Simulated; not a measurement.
# Run report: MgS, molecular dynamics (part 2 of 2)

The same run, continued: MgS (Pm-3m, 16 atoms in the cell); DFT, r2SCAN, plane waves, PAW, no spin polarisation; cutoff 500 eV, 2×2×2 k-mesh, Fermi–Dirac smearing of 0.086 eV. The structure was built on a prototype by a generator. The geometry comes from this level: r2SCAN. It belongs to a series of runs on one base structure; here: NVT, Nosé–Hoover thermostat at 1000 K.

Geometry of the input (Å; fractional positions):
```
6.5256  0.0000  0.0000
0.0000  6.5256  0.0000
0.0000  0.0000  6.5256
Mg 0.0000  0.0000  0.0000
S  0.2500  0.2500  0.2500
Mg 0.0000  0.0000  0.5000
S  0.2500  0.2500  0.7500
Mg 0.0000  0.5000  0.0000
S  0.2500  0.7500  0.2500
Mg 0.0000  0.5000  0.5000
S  0.2500  0.7500  0.7500
Mg 0.5000  0.0000  0.0000
S  0.7500  0.2500  0.2500
Mg 0.5000  0.0000  0.5000
S  0.7500  0.2500  0.7500
Mg 0.5000  0.5000  0.0000
S  0.7500  0.7500  0.2500
Mg 0.5000  0.5000  0.5000
S  0.7500  0.7500  0.7500
```

## Log, continued
```
md step    39: t =    58.50 fs  T =  1766.1 K  F+E_penalty+E_count = -22674.58529725 eV  E_kin = 3.424228 eV  conserved = -22670.65922789 eV  (3 SCF iters)
iter 1 solved again at ethr=1.00e-5 eV; its pass at ethr=3.10e-3 eV (dr2=1.28e-2 eV) is discarded
SCF iter   1: F=—  HF=-22674.675250 eV  |F-HF|=—  |Δ(HF+E_count)|=         —  Δρ=1.88e-3  dr2=1.31e-2  dr2_τ=2.35e-2  ethr=1.00e-5  ⟨swp⟩=1.1  Hψ=3022  notcnv=0
automatic band count: iteration 1 solves 74 bands in place of 80: the levels show a gap, and the empty bands left out lie too high to hold charge; the band table lists the bands solved (type scf.n_extra_bands for more)
preconditioner: auto → Resta (q_TF=auto, 2.398 Å⁻¹)  ε∞=4.5  [insulator: Δε(μ)=1.850 eV  Ē_g=9.505 eV  σ=0.086 eV  W_gap=1.00  n_scr=80 (ndim 8)  ℏωp=17.8 eV  f_vac=0.000  D(μ)=0.00/eV (n_scr^D=0)  ε∞_Penn≈4.5]
SCF iter   2: F=—  HF=-22674.682528 eV  |F-HF|=—  |Δ(HF+E_count)|=   7.28e-3  Δρ=1.04e-3  dr2=3.62e-3  dr2_τ=7.26e-5  ethr=1.00e-5  ⟨swp⟩=2.0  Hψ=842  notcnv=0
SCF iter   3: F=—  HF=-22674.682033 eV  |F-HF|=—  |Δ(HF+E_count)|=   4.95e-4  Δρ=1.74e-4  dr2=6.70e-5  dr2_τ=2.46e-6  ethr=2.83e-6  ⟨swp⟩=2.0  Hψ=896  notcnv=0
SCF iter   4: F=—  HF=-22674.682110 eV  |F-HF|=—  |Δ(HF+E_count)|=   7.76e-5  Δρ=5.22e-5  dr2=7.54e-6  dr2_τ=2.56e-7  ethr=5.23e-8  ⟨swp⟩=2.0  Hψ=939  notcnv=0
SCF iter   5: F=—  HF=-22674.682285 eV  |F-HF|=—  |Δ(HF+E_count)|=   1.74e-4  Δρ=1.01e-5  dr2=2.47e-7  dr2_τ=1.80e-8  ethr=5.89e-9  ⟨swp⟩=2.0  Hψ=878  notcnv=0
SCF iter   6: F=—  HF=-22674.682285 eV  |F-HF|=—  |Δ(HF+E_count)|=   3.12e-7  Δρ=2.44e-6  dr2=1.72e-8  dr2_τ=1.41e-9  ethr=1.93e-10  ⟨swp⟩=2.0  Hψ=1056  notcnv=0
SCF iter   7: F=-22674.682285 eV  HF=-22674.682285 eV  |F-HF|=6.37e-10  |Δ(HF+E_count)|=   1.84e-8  Δρ=5.45e-7  dr2=1.07e-9  dr2_τ=5.12e-11  ethr=1.25e-11  ⟨swp⟩=4.0  Hψ=1865  notcnv=0
SCF 41 converged in 7 iterations: F = -22674.682285 eV  dr2 = 1.07e-9
md step    40: t =    60.00 fs  T =  1796.7 K  F+E_penalty+E_count = -22674.68228488 eV  E_kin = 3.483548 eV  conserved = -22670.66037942 eV  (7 SCF iters)
iter 1 solved again at ethr=1.00e-12 eV; its pass at ethr=3.10e-3 eV (dr2=1.09e-9 eV) is discarded
SCF iter   1: F=—  HF=-22674.682285 eV  |F-HF|=—  |Δ(HF+E_count)|=         —  Δρ=5.45e-7  dr2=1.07e-9  dr2_τ=5.11e-11  ethr=1.00e-12  ⟨swp⟩=3.0  Hψ=2852  notcnv=0
preconditioner: auto → Resta (q_TF=auto, 2.398 Å⁻¹)  ε∞=4.0  [insulator: Δε(μ)=1.837 eV  Ē_g=10.309 eV  σ=0.086 eV  W_gap=1.00  n_scr=80 (ndim 8)  ℏωp=17.8 eV  f_vac=0.000  D(μ)=0.00/eV (n_scr^D=0)  ε∞_Penn≈4.0]
SCF iter   2: F=-22674.682285 eV  HF=-22674.682285 eV  |F-HF|=3.46e-10  |Δ(HF+E_count)|=  5.17e-10  Δρ=3.45e-7  dr2=4.19e-10  dr2_τ=4.93e-12  ethr=1.00e-12  ⟨swp⟩=3.0  Hψ=1384  notcnv=0
SCF 42 converged in 2 iterations: F = -22674.682285 eV  dr2 = 4.19e-10
```

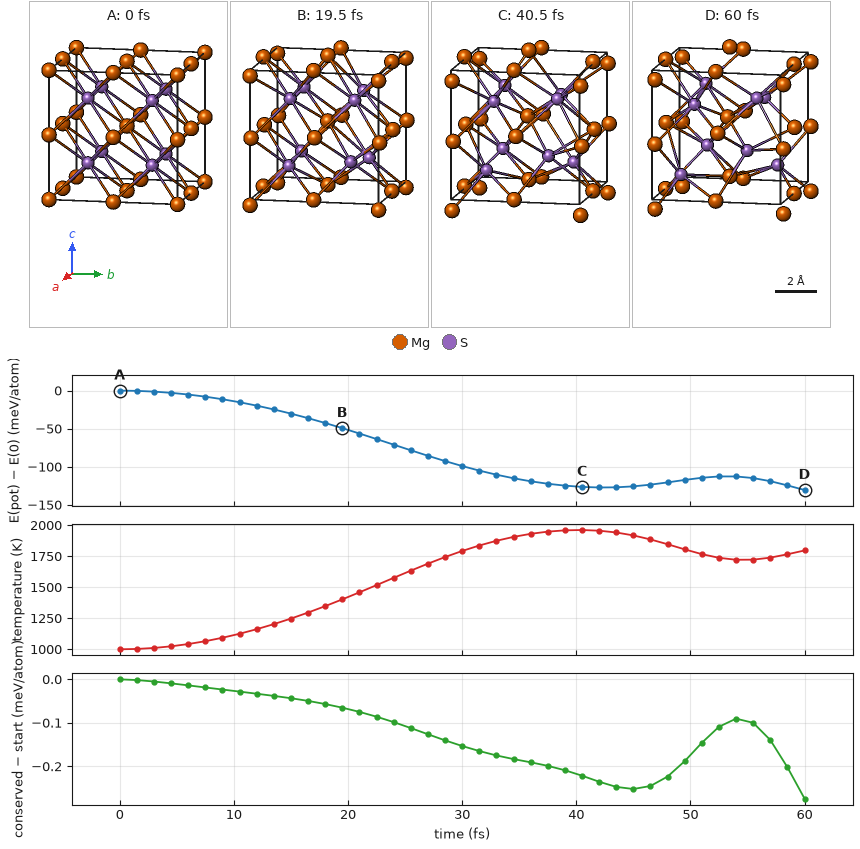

Fig. 1: Frames of the molecular dynamics (ball-and-stick, simulation cell, seen slightly off an axis) above the curves, on which the letters mark them. The trajectory kept here has 41 frames over 60 fs. The temperature starts at 1000 K, ranges from 1000 to 1962 K and averages 1848 K over the second half. The potential energy ends 130.5 meV/atom below its first value. The conserved quantity stays within 0.27 meV/atom. With the common drift removed, the root-mean-square displacement is 0.55 Å, and S14 has moved furthest (0.89 Å).

```
SCF converged after 2 iterations
Free energy (F): -22674.682285 eV
Harris-Foulkes:  -22674.682285 eV  (|F-HF|=3.46e-10)
Internal energy: -22674.682267 eV  (E = F + TS)
E sigma→0 (E₀):  -22674.682276 eV
Entropy (-TS):   -0.000018 eV (-0.001 meV/atom)
Fermi energy:    8.285841 eV
--- Per-component energies (eV) ---
  E_band       = -2763.272894
  E_kinetic    = 1490.400473
  E_local      = -13497.973966  (includes V_loc(G=0)·N_el)
  E_nonlocal   = 992.416611
  E_hartree    = 4838.940522
  E_xc         = -968.579239
  E_vxc        = -1094.658523  (∫ρ·V_xc dr)
  E_paw        = -7246.871832  (= ΣΔE_a)
  E_vpaw       = -387.770489  (= ΣTr[D̂ρ^β])
  E_aug_tail   = -0.000004  (compensation charges beyond the density's cutoff)
  E_vtau       = 56.431999  (kinetic-family band-sum trace: ∫τ·v_τ [+ j·A + Jᵃ·Aᵃ] dr)
  E_ewald      = -8281.927033
  E_core_change = -1.087799  (= ΣΔE_core)
  E_smearing   = -0.000018  (= −TS)
  E_closure    = 0.000000  (closes the sum)
  Σ components = -22674.682285   (vs F -22674.682285, Δ=0.00e0)
--- Forces (eV/Å), atoms counted from 1 ---
  atom   1  Mg    -2.35001273    -2.28833849     1.88920898
  atom   2  S     -0.13946306     0.32199864     0.14678346
  atom   3  Mg    -0.45335535    -0.34583645     0.36378459
  atom   4  S      2.63633060     2.96393087    -1.12802717
  atom   5  Mg    -0.22704336     0.48174223     0.07837655
  atom   6  S      1.33195986    -0.93942783     1.80095478
  atom   7  Mg    -0.30512479     0.52724804     0.26066846
  atom   8  S     -1.53007589     1.49199954     0.81308631
  atom   9  Mg     0.12462288    -0.53843485    -0.77394117
  atom  10  S     -0.08917653     0.52035219     0.86650803
  atom  11  Mg     0.73568080     0.02794356    -0.26148219
  atom  12  S      1.42978880    -2.90993728     0.71297842
  atom  13  Mg     0.29256178     0.57877214    -0.67998593
  atom  14  S      1.13843726     0.88919667    -2.56662323
  atom  15  Mg    -1.84287910     0.45740779    -1.23692235
  atom  16  S     -0.75226479    -1.23861214    -0.28535215
  max |Σ_I F_I| component: 1.54e-5 eV/Å
--- MD trajectory: 40 steps, t = 0.0 → 60.0 fs ---
  final state: T = 1796.7 K   F+E_penalty+E_count = -22674.68228488 eV   E_kin = 3.483548 eV
  conserved energy: peak-to-peak 4.384e-3 eV (2.740e-4 eV/atom) over 60.0 fs
```

## Trajectory as extended XYZ (Å, eV, eV/Å), 7 of the 41 frames kept, from step=0 to step=40
```
16
Lattice="6.5256 0.0000 0.0000 0.0000 6.5256 0.0000 0.0000 0.0000 6.5256" Properties=species:S:1:pos:R:3:forces:R:3 step=0 time_fs=0.0 energy=-22672.59489 temperature=1000.0
Mg    0.0000    0.0000    0.0000    0.0000   0.0000   0.0000
S     1.6314    1.6314    1.6314    0.0000   0.0000   0.0000
Mg    0.0000    0.0000    3.2628    0.0000   0.0000   0.0000
S     1.6314    1.6314    4.8942    0.0000   0.0000   0.0000
Mg    0.0000    3.2628    0.0000    0.0000   0.0000   0.0000
S     1.6314    4.8942    1.6314    0.0000   0.0000   0.0000
Mg    0.0000    3.2628    3.2628    0.0000   0.0000   0.0000
S     1.6314    4.8942    4.8942    0.0000   0.0000   0.0000
Mg    3.2628    0.0000    0.0000    0.0000   0.0000   0.0000
S     4.8942    1.6314    1.6314    0.0000   0.0000   0.0000
Mg    3.2628    0.0000    3.2628    0.0000   0.0000   0.0000
S     4.8942    1.6314    4.8942    0.0000   0.0000   0.0000
Mg    3.2628    3.2628    0.0000    0.0000   0.0000   0.0000
S     4.8942    4.8942    1.6314    0.0000   0.0000   0.0000
Mg    3.2628    3.2628    3.2628    0.0000   0.0000   0.0000
S     4.8942    4.8942    4.8942    0.0000   0.0000   0.0000
16
Lattice="6.5256 0.0000 0.0000 0.0000 6.5256 0.0000 0.0000 0.0000 6.5256" Properties=species:S:1:pos:R:3:forces:R:3 step=7 time_fs=10.5 energy=-22672.83875 temperature=1125.3
Mg   -0.0057   -0.0005   -0.1539    0.1029   0.0361  -0.0365
S     1.6362    1.5916    1.6389    0.1116   0.4031   0.6869
Mg    0.0164    0.0313    3.1813    0.0197   0.0222   0.0087
S     1.6112    1.6710    4.8793   -0.7951  -0.5856   0.3186
Mg   -0.0661    3.2305    0.0522    0.2235   0.0483  -0.2961
S     1.6361    4.9509    1.5388   -0.8575   0.4230  -0.5147
Mg    0.0233    3.2765    3.2523    0.0115  -0.0005   0.3203
S     1.7005    4.8240    4.8822    0.8763  -0.2600  -0.7944
Mg    3.2420   -0.0162    0.0589    0.0006   0.0803  -0.2939
S     4.8596    1.6334    1.5571    0.5271  -0.6376  -0.5221
Mg    3.2478    0.0159    3.2266   -0.0396  -0.0405   0.2819
S     4.8611    1.6512    4.8869   -0.5004   0.4416  -0.7044
Mg    3.3171    3.2727    0.1762   -0.3067  -0.0622  -0.1972
S     4.8290    4.8201    1.6992   -0.3334  -0.5523   0.8590
Mg    3.2628    3.2573    3.3982    0.0433  -0.0085   0.2000
S     4.9794    4.9481    4.9137    0.9162   0.6924   0.6839
16
Lattice="6.5256 0.0000 0.0000 0.0000 6.5256 0.0000 0.0000 0.0000 6.5256" Properties=species:S:1:pos:R:3:forces:R:3 step=13 time_fs=19.5 energy=-22673.38289 temperature=1402.4
Mg   -0.0069    0.0005   -0.2864    0.3502   0.2507   0.1274
S     1.6433    1.5679    1.6622    0.2238   0.7937   0.9575
Mg    0.0310    0.0588    3.1117   -0.0019   0.0506   0.0407
S     1.5742    1.6903    4.8746   -1.2877  -1.0088   0.5600
Mg   -0.1154    3.2045    0.0870    0.4114   0.1177  -0.5615
S     1.6189    5.0094    1.4472   -1.3073   0.3264  -0.4690
Mg    0.0436    3.2882    3.2538    0.0372  -0.0273   0.5922
S     1.7809    4.7581    4.8525    1.1300   0.0400  -1.0633
Mg    3.2243   -0.0273    0.0995    0.0813   0.1992  -0.6213
S     4.8432    1.6189    1.4809    0.8733  -1.1867  -0.5325
Mg    3.2337    0.0282    3.2049   -0.0603  -0.0808   0.5347
S     4.8205    1.6791    4.8631   -0.6491   0.6466  -1.0932
Mg    3.3530    3.2791    0.3202   -0.7477  -0.1415  -0.5190
S     4.7654    4.7437    1.7781   -0.1421  -0.4142   1.0786
Mg    3.2645    3.2522    3.5204    0.1835  -0.0910   0.2025
S     5.0741    5.0103    4.9469    0.9054   0.5255   0.7660
16
Lattice="6.5256 0.0000 0.0000 0.0000 6.5256 0.0000 0.0000 0.0000 6.5256" Properties=species:S:1:pos:R:3:forces:R:3 step=20 time_fs=30.0 energy=-22674.17851 temperature=1792.6
Mg    0.0079    0.0144   -0.4322    0.9768   0.9741   1.0046
S     1.6592    1.5657    1.7182    0.5235   1.3522   0.9402
Mg    0.0472    0.0926    3.0323   -0.1824  -0.0021   0.0135
S     1.4919    1.6816    4.8869   -1.4063  -1.2205   0.8415
Mg   -0.1560    3.1795    0.1050    0.5277   0.2749  -0.6815
S     1.5589    5.0861    1.3270   -1.5073  -0.1215  -0.1850
Mg    0.0685    3.3008    3.2793    0.0054  -0.0025   0.7036
S     1.9070    4.6853    4.7868    0.5271   1.0808  -0.6902
Mg    3.2078   -0.0320    0.1213    0.2747   0.2969  -0.8679
S     4.8513    1.5649    1.3765    1.1516  -1.7016  -0.3509
Mg    3.2152    0.0389    3.2013    0.0415  -0.1718   0.6547
S     4.7541    1.7307    4.8022   -0.4641   0.4751  -1.1522
Mg    3.3633    3.2805    0.4664   -1.2324  -0.2655  -0.7748
S     4.6880    4.6436    1.9023    0.2625   0.1203   0.9300
Mg    3.2752    3.2414    3.6679    0.5760  -0.4303  -0.5371
S     5.2091    5.0956    5.0070   -0.0745  -0.6584   0.1514
16
Lattice="6.5256 0.0000 0.0000 0.0000 6.5256 0.0000 0.0000 0.0000 6.5256" Properties=species:S:1:pos:R:3:forces:R:3 step=27 time_fs=40.5 energy=-22674.61675 temperature=1961.7
Mg    0.0637    0.0697   -0.5312    1.0276   1.2226   2.2746
S     1.6919    1.6074    1.8037    0.7311   1.6199   0.6126
Mg    0.0548    0.1254    2.9541   -0.4797  -0.1930  -0.0440
S     1.3672    1.6357    4.9254   -0.3667  -0.3314   0.5419
Mg   -0.1741    3.1670    0.0941    0.4146   0.5050  -0.5349
S     1.4515    5.1584    1.2023   -1.0740  -0.4450   0.2378
Mg    0.0932    3.3137    3.3345   -0.0919   0.1746   0.6079
S     2.0459    4.6505    4.7012   -1.0881   2.5565   0.3414
Mg    3.2030   -0.0247    0.1060    0.3819   0.1376  -0.8679
S     4.8961    1.4574    1.2617    1.0329  -1.4765  -0.1243
Mg    3.1993    0.0418    3.2252    0.2864  -0.3088   0.5342
S     4.6756    1.7938    4.7066    0.6862  -0.9953  -0.2575
Mg    3.3222    3.2704    0.5789   -1.1375  -0.3201  -0.6391
S     4.6198    4.5480    2.0542    0.5567   0.4648   0.1718
Mg    3.3096    3.2123    3.7870    0.4822  -0.5113  -2.1515
S     5.3389    5.1570    5.0705   -1.3616  -2.0996  -0.7030
16
Lattice="6.5256 0.0000 0.0000 0.0000 6.5256 0.0000 0.0000 0.0000 6.5256" Properties=species:S:1:pos:R:3:forces:R:3 step=33 time_fs=49.5 energy=-22674.47052 temperature=1805.6
Mg    0.1401    0.1510   -0.5390   -1.1537  -1.1789   3.0720
S     1.7377    1.6836    1.8921    0.5603   1.3208   0.3201
Mg    0.0455    0.1467    2.8872   -0.6137  -0.3653   0.0035
S     1.2536    1.5903    4.9703    1.7522   2.0211  -0.7923
Mg   -0.1752    3.1734    0.0665    0.1168   0.6576  -0.2636
S     1.3334    5.2084    1.1034   -0.1675  -0.5142   0.7713
Mg    0.1110    3.3305    3.4019   -0.1778   0.4130   0.4660
S     2.1381    4.6838    4.6356   -1.7650   2.6989   0.7522
Mg    3.2116   -0.0141    0.0634    0.3022  -0.2321  -0.7909
S     4.9606    1.3290    1.1618    0.7033  -0.6763   0.1892
Mg    3.1954    0.0341    3.2637    0.5123  -0.3460   0.2718
S     4.6274    1.8209    4.6192    2.2769  -3.2429   1.0216
Mg    3.2492    3.2518    0.6515   -0.5483  -0.0629  -0.4393
S     4.5763    4.4788    2.1866    0.7023   0.5497  -0.9998
Mg    3.3508    3.1746    3.8171   -1.2603   0.8903  -2.9915
S     5.4168    5.1586    5.1083   -1.2400  -1.9330  -0.5903
16
Lattice="6.5256 0.0000 0.0000 0.0000 6.5256 0.0000 0.0000 0.0000 6.5256" Properties=species:S:1:pos:R:3:forces:R:3 step=40 time_fs=60.0 energy=-22674.68228 temperature=1796.7
Mg    0.1794    0.1947   -0.4293   -2.3500  -2.2883   1.8892
S     1.8048    1.8076    2.0022   -0.1395   0.3220   0.1468
Mg    0.0114    0.1567    2.8126   -0.4534  -0.3458   0.3638
S     1.1778    1.6004    4.9970    2.6363   2.9639  -1.1280
Mg   -0.1727    3.2060    0.0254   -0.2270   0.4817   0.0784
S     1.1972    5.2485    1.0166    1.3320  -0.9394   1.8010
Mg    0.1238    3.3660    3.4967   -0.3051   0.5272   0.2607
S     2.1915    4.7992    4.5833   -1.5301   1.4920   0.8131
Mg    3.2329   -0.0117   -0.0169    0.1246  -0.5384  -0.7739
S     5.0536    1.1650    1.0555   -0.0892   0.5204   0.8665
Mg    3.2118    0.0130    3.3168    0.7357   0.0279  -0.2615
S     4.6359    1.7584    4.5476    1.4298  -2.9099   0.7130
Mg    3.1465    3.2302    0.7148    0.2926   0.5788  -0.6800
S     4.5494    4.4179    2.3037    1.1384   0.8892  -2.5666
Mg    3.3488    3.1625    3.7410   -1.8429   0.4574  -1.2369
S     5.4691    5.1036    5.1342   -0.7523  -1.2386  -0.2854
```

## Key numbers

| quantity | value |
| --- | --- |
| outcome | finished |
| mean temperature over the second half | 1848 K |
| trajectory | 40 steps, 60 fs |
| ensemble | nvt_nose_hoover |
| temperature in the input | 1000 K |
| time step | 1.5 fs |
| space group of the start (tolerance 0.01 Å) | Pm-3m (221) |
| electrons treated | 128 |
| potential energy (free energy of the electrons) (last step) | −22674.6823 eV |
| Fermi energy (last step) | 8.286 eV |
| largest force (length of the vector) (last step) | 4.124 eV/Å |
| wall time | 3.7 min (CPU time 13 min) |
| peak memory | 1.4 GiB |

So short a trajectory is not equilibrated. The mean temperature stays far from the 1000 K of the thermostat over the second half: the run isn't equilibrated.

Hardware: 4 threads of Intel Xeon at 2.7 GHz. The host was shared with other jobs. The program was a development build.
